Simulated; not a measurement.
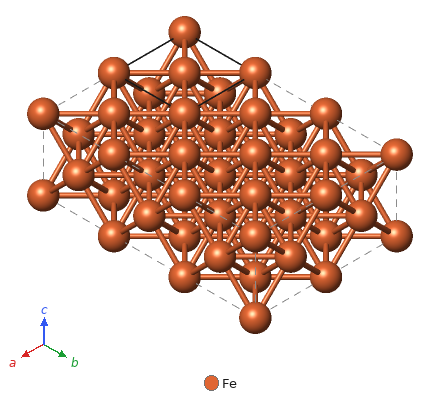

Fe (Fm-3m, No. 225): the geometry relaxed with DFT, RPBE, plane waves (420 eV) with PAW, scalar-relativistic; the starting structure was generated, so it need not be a known form of this composition.

```cif
data_structure
_symmetry_space_group_name_H-M 'Fm-3m'
_symmetry_Int_Tables_number 225
_cell_length_a 3.4758
_cell_length_b 3.4758
_cell_length_c 3.4758
_cell_angle_alpha 90.000
_cell_angle_beta 90.000
_cell_angle_gamma 90.000
_cell_volume 41.99
loop_
_atom_site_label
_atom_site_type_symbol
_atom_site_symmetry_multiplicity
_atom_site_Wyckoff_symbol
_atom_site_fract_x
_atom_site_fract_y
_atom_site_fract_z
_atom_site_occupancy
Fe1 Fe 4 a 0.00000 0.00000 0.00000 1
```

What will a dark-field STEM-like image along [111] show? Simulated incoherent Z contrast: every atom adds Z^1.6 spread by a probe of 0.80 Å full width; channelling and multiple scattering are left out. The probe carries 15 % of its weight in a tail 2.5 times as wide. The display is stretched by a gamma of 0.8; percentages refer to the linear signal. Shot noise and the speckle of an amorphous layer were added.

The columns repeat on a hexagonal net with a repeat of 1.42 Å (plane group p6mm). All columns are alike (Fe). The shortest distance between visible columns is 1.42 Å in projection. Along the beam the structure repeats every 6.02 Å (by the cell; the image doesn't show it).

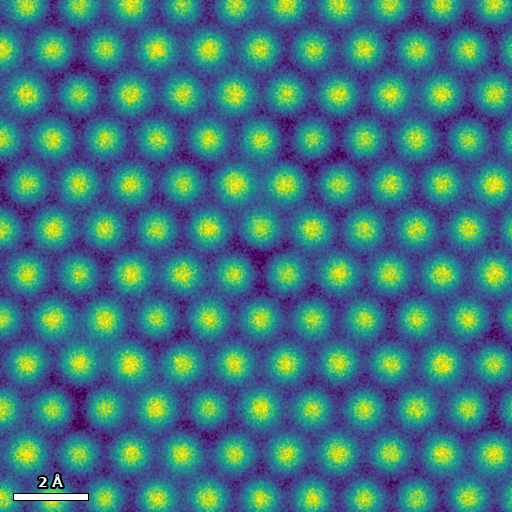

The simulated image.

Timing: the RPBE relaxation behind this took 5.1 s (wall time) on 2 threads of Arm Neoverse V1. The host was shared with other jobs. The program was a development build.
